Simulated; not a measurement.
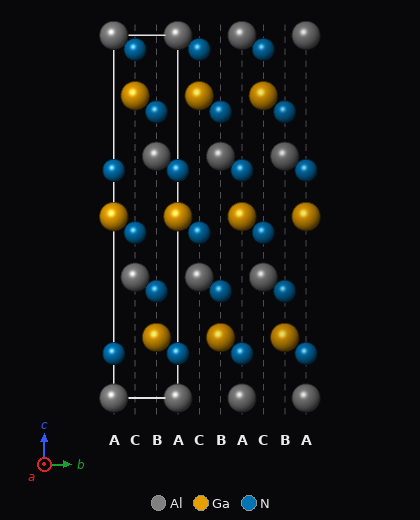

The picture looks along a close-packed row of the hexagonal mesh; c points upwards. The dashed lines mark the three columns A (0, 0), B (1/3, 2/3) and C (2/3, 1/3). The sequence starts with the first layer at or above the cell's origin.

The compound is AlGaN₂, taken as the input geometry of an electronic-structure calculation (not necessarily at equilibrium); the starting structure was generated, so it need not be a known form of this composition.

Question: Give the sequence of layers in one repeat, with element and column.

Answer: Al(A) – N(A) – Ga(B) – N(B) – Al(C) – N(C) – Ga(A) – N(A) – Al(B) – N(B) – Ga(C) – N(C) (twelve layers in 15.36 Å).

Question: How are the N layers alone stacked?

Answer: N layers alone: ABCABC, the cubic close-packed type.

Question: Which positions between or in the N layers do the other atoms fill?

Answer: Ga: three tetrahedral sites; Al: three tetrahedral sites in each hexagonal cell.

Heights of the layers:

```json
{"layer": "1", "atoms (column)": "Al(A)", "height (Å)": "0.00", "to next (Å)": "1.88"}
{"layer": "2", "atoms (column)": "N(A)", "height (Å)": "1.88", "to next (Å)": "0.68"}
{"layer": "3", "atoms (column)": "Ga(B)", "height (Å)": "2.56", "to next (Å)": "1.96"}
{"layer": "4", "atoms (column)": "N(B)", "height (Å)": "4.52", "to next (Å)": "0.60"}
{"layer": "5", "atoms (column)": "Al(C)", "height (Å)": "5.12", "to next (Å)": "1.88"}
{"layer": "6", "atoms (column)": "N(C)", "height (Å)": "7.00", "to next (Å)": "0.68"}
{"layer": "7", "atoms (column)": "Ga(A)", "height (Å)": "7.68", "to next (Å)": "1.96"}
{"layer": "8", "atoms (column)": "N(A)", "height (Å)": "9.64", "to next (Å)": "0.60"}
{"layer": "9", "atoms (column)": "Al(B)", "height (Å)": "10.24", "to next (Å)": "1.88"}
{"layer": "10", "atoms (column)": "N(B)", "height (Å)": "12.12", "to next (Å)": "0.68"}
{"layer": "11", "atoms (column)": "Ga(C)", "height (Å)": "12.80", "to next (Å)": "1.96"}
{"layer": "12", "atoms (column)": "N(C)", "height (Å)": "14.76", "to next (Å)": "0.60"}
```

Run time: the run behind this (4 atoms in its input) took 98 s of wall time on one NVIDIA H100 GPU, with 2 threads of AMD EPYC 7R13 (Zen 3). The host was shared with other jobs. The program was a development build.
